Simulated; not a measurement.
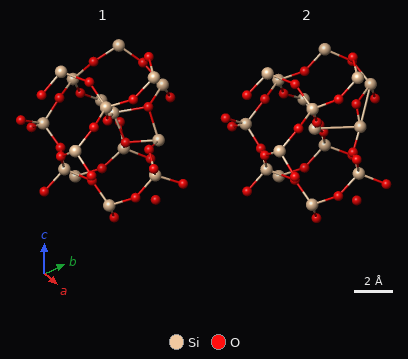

Two geometries of a defect cell of composition Si₂₅O₄₈, drawn at one scale. One is the start of a relaxation, the other its converged end. Style: ball-and-stick. Shown: the atoms within 5.0 Å of the atom that moves most (axes of the cell of the calculation, reduced to other axes (origin shifted)), slightly off an axis. Lengths and directions refer to the drawn axes.

Method: DFT, PBEsol, PAW, plane waves. Set-up: plane-wave cutoff 420 eV; k-point mesh 1 × 1 × 1; mesh shifted by (0.25, 0.25, 0.25); no spin polarisation; atoms relaxed in a fixed cell; force threshold 0.03 eV/Å; at most 80 steps.

> Which of the two is the end point?

Structure 1 is the relaxed one. The energy falls by 27.143 eV per cell of the calculation in 26 geometry steps. Largest force component: 56 eV/Å at the start, 0.028 eV/Å at the end. The atom that moves furthest is a Si atom (1.05 Å along [−1 1 1]). By element the largest moves are Si 1.05 Å, O 0.70 Å. The lattice vectors keep their values. Near-neighbour distances that change, for instance: Si–Si 3.988 → 3.099 Å, Si–Si 3.759 → 3.027 Å, O–Si 2.418 → 3.145 Å, O–Si 2.584 → 1.924 Å. New near contacts form, among them: O–Si (2.37 → 1.90 Å), O–Si (2.58 → 1.92 Å). Among the angles between lasting bonds that change: O–Si–O 154.2° → 100.7°, O–Si–O 147.1° → 94.7°, Si–O–Si 155.8° → 119.0°. Cost: 27 s on 1 × NVIDIA GB300 Max-Q with 8 threads of Arm Neoverse-V2, peak memory 1.8 GiB.
